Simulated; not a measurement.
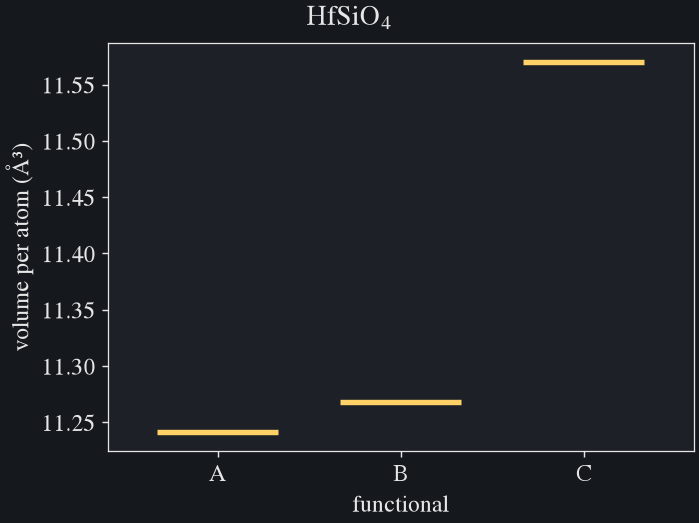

The picture above shows the volume per atom by functional for HfSiO₄. The labels are replaced by letters. In alphabetical order the cases are: PBE; PBEsol; r2SCAN.

How it was computed, with an electronic-structure code: relaxed lattice of one prototype by several density functionals, zero stress, symmetry kept, spin-unpolarised plane waves.

prototype anatase host; atoms in cell 6; periodic directions 3.

### Which letter stands for which functional?

A: r2SCAN (11.2 Å³); B: PBEsol (11.3 Å³); C: PBE (11.6 Å³).

Timing: 3 timed runs behind this (inputs of 6 atoms) took 34 to 55 s of wall time each, on 4 threads of Arm Neoverse V1. The machines were shared with other jobs. The program was a development build.
